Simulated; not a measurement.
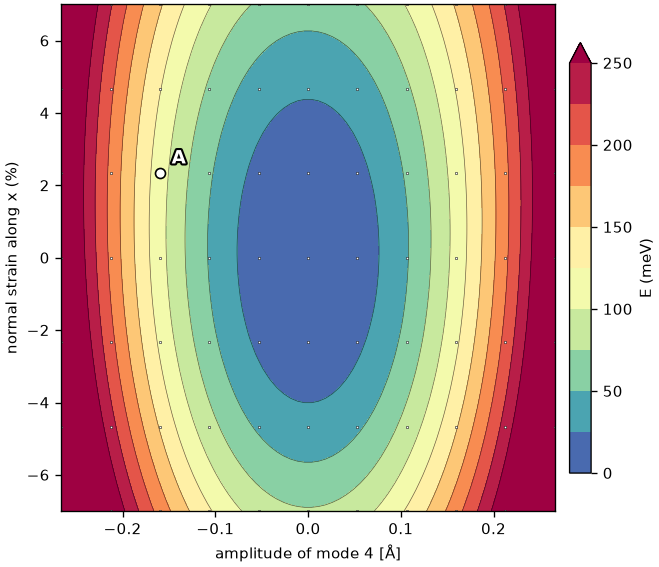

YbPd (Pm-3m, No. 221; 2 atoms in the cell). The energy is mapped over a normal mode and a strain (zone-centre modes of the 2-atom cell of this scan) (x, y and z along the cube axes). First axis: amplitude of mode 4 (116 cm⁻¹), largest displacement in the unstrained cell. Second axis: normal strain along x. Nothing is relaxed (the pattern is fixed in fractional coordinates). The scan uses an 11 × 7 grid; 42 points were computed and 35 follow by symmetry. Points are written as (first, second). Energies: meV per cell, counted from the lowest grid point. Theory: DFT PBEsol, scalar-relativistic, plane waves, PAW. Settings: cutoff 420 eV, k-mesh 14×14×14, gaussian smearing 0.15 eV, no spin polarisation.

Drawn: filled contours, dots at the grid points, one colour for all values above the top of the scale, the point A. Between grid points the surface is interpolated.

Which way does the force act at A, and how strong is it?

Answer. A, at (−0.160 Å, 2.33 %), is not a stationary point. The computed force is 1300 meV for each Å towards larger values of the first coordinate and 3.7 meV for each 1 % towards smaller values of normal strain along x.

Run time: the run behind this (2 atoms in its input) took 12 min on 2 threads of Arm Neoverse V1. Launch command: `dft run input.yaml --threads 2 --pin off --max-ram 5120MiB --backend cpu --events-out ev --progress --plain --runs-dir out`. The host was shared, and the program was a development build.
